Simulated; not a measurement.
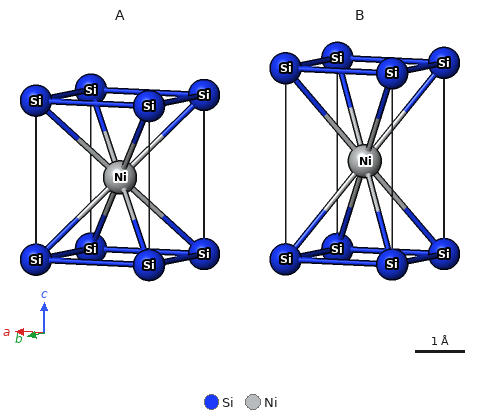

Two geometries of solid SiNi (a generated structure, set up in P4/mmm) (coarse preliminary run), drawn at one scale. One is the start of a relaxation, the other its converged end. A ball-and-stick model of the cell of the calculation, seen from a free direction.

Level of theory: DFT PBE, scalar-relativistic, plane waves, PAW. (plane-wave cutoff 420 eV; k-point mesh 8 × 8 × 4; occupations gaussian; smearing width 0.1 eV; collinear spin; cell and atoms relaxed; force threshold 0.04 eV/Å; at most 70 steps)

**Which geometry has the lower energy?**

Structure A is the relaxed one. After 4 accepted moves (5 points after the start) the energy has fallen by 225 meV per atom. All forces vanish by symmetry, so only the cell relaxes. Pressure: −5.63 GPa at the start and −0.25 GPa at the end. The SCF was repeated once at an unchanged geometry on a basis and grid sized afresh for the cell, which shifted the energy by 0.2 meV per atom at most. No atom moves by more than 0.005 Å relative to the cell. Cell: a = b 2.467 → 2.616 Å (+6.1 %), c 3.996 → 3.325 Å (−16.8 %). Volume −6.4 %. Among the contacts that change: Ni–Si 2.652 → 2.487 Å, Si–Si 2.467 → 2.616 Å, Ni–Ni 2.467 → 2.616 Å. The space group stays P4/mmm (No. 123). The program noted that the starting moments weren't kept.

Limits of the set-up: the k-point mesh may be coarse for a cell with partly filled bands.

The PBE cell relaxation behind this (2 atoms in its input) needed 36 s of wall time on one thread of Intel Xeon Platinum 8175M (Skylake/Cascade Lake), with a peak memory of 0.35 GiB. Launch command: `dft run input.yaml --threads 1 --pin off --max-ram 2560MiB --backend cpu --events-out ev --progress --plain --runs-dir out`. The host was shared with other jobs. The program was a development build.
